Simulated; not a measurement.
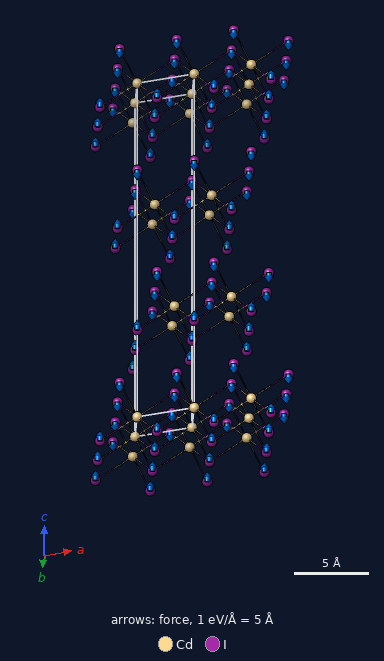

Starting geometry of solid CdI$_{2}$ (a generated structure, set up in R-3m) with the computed forces as blue arrows. A ball-and-stick model of the conventional cell (3 times the calculation's cell), repeated 2 × 2 × 1 with one cell outlined, seen from a free direction. Lengths and directions refer to the drawn axes.

Method: DFT PBE, scalar-relativistic, plane waves, PAW. Set-up: plane-wave cutoff 420 eV; k-point mesh 6 × 6 × 6; occupations gaussian; smearing width 0.02 eV; no spin polarisation; cell relaxed at fixed volume; force threshold 0.01 eV/Å; at most 30 steps.

**Is this structure relaxed? If not, where do the atoms go?**

It isn't relaxed: the largest force vector, on I atoms, is 0.15 eV/Å. The atoms end up moving mostly along the starting forces (cosine between the two patterns 1.00). The largest moves relative to the cell, 0.049 Å, are those of I atoms. Cd stays in place. The drawn cell changes at constant volume: a = b 4.374 → 4.335 Å (−0.9 %), c 23.742 → 24.175 Å (+1.8 %). Among the contacts that change: Cd–I 3.064 → 3.035 Å. The space group stays R-3m (No. 166). The energy falls by 2.7 meV per atom in 4 accepted moves (5 points after the start). Largest force component: 0.15 eV/Å at the start, 0.0011 eV/Å at the end. Pressure: −0.69 GPa at the start and −0.05 GPa at the end. At 1 point the geometry stayed and the basis and grid were re-selected for the new cell (energy shift of less than 0.05 meV per atom at most each time). Cost: 31 s on 1 thread of Intel(R) Xeon(R) Platinum 8488C (Sapphire Rapids), with other jobs on the host, peak memory 0.51 GiB.
